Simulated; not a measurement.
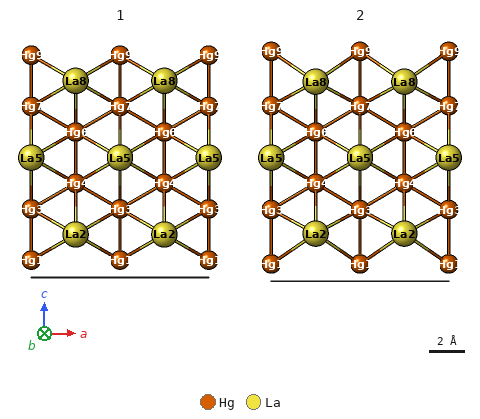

Two geometries of a slab of composition LaHg2 (cut from the P6/mmm phase), drawn at one scale. One is the start of a relaxation, the other its converged end. The picture is a ball-and-stick view of the 2 × 1 repeat of the cell, outlined in the plane, without the vacuum, seen along the b axis.

These are results of an electronic-structure code, DFT PBE, scalar-relativistic, plane waves, PAW, not measurements. Set-up: plane-wave cutoff 420 eV; k-point mesh 7 × 10 × 1; occupations gaussian; smearing width 0.1 eV; no spin polarisation; dipole correction; atoms relaxed in a fixed cell; force threshold 0.02 eV/Å; at most 60 steps.

> Which geometry has the lower energy?

Structure 2 is the relaxed one. The slab is the (1 0 0) face of LaHg2. Over 4 accepted moves (6 points after the start) the energy falls by 84.0 meV per cell of the calculation. Largest force component: 0.41 eV/Å at the start, 0.0013 eV/Å at the end. 2 steps only repeated the SCF at the same geometry. The largest moves relative to the layer's centre, 0.22 Å, are those of Hg1 and Hg9. Hg1 goes along the normal (−c). Largest moves by element: Hg 0.22 Å, La 0.05 Å. The cell doesn't change. Some distances before and after: Hg1–Hg3 2.941 → 3.122 Å, Hg1–La2 3.448 → 3.571 Å, Hg6–La8 3.448 → 3.405 Å, Hg7–La8 3.448 → 3.411 Å. Bond angles that change, for instance: La2–Hg1–La2 129.5° → 121.7°, La2–Hg1–La2 95.2° → 91.0°, La2–Hg1–Hg3 64.8° → 60.8°. Cost: 7.2 min on 2 threads of Arm Neoverse V2, on a shared host, peak memory 1.3 GiB.
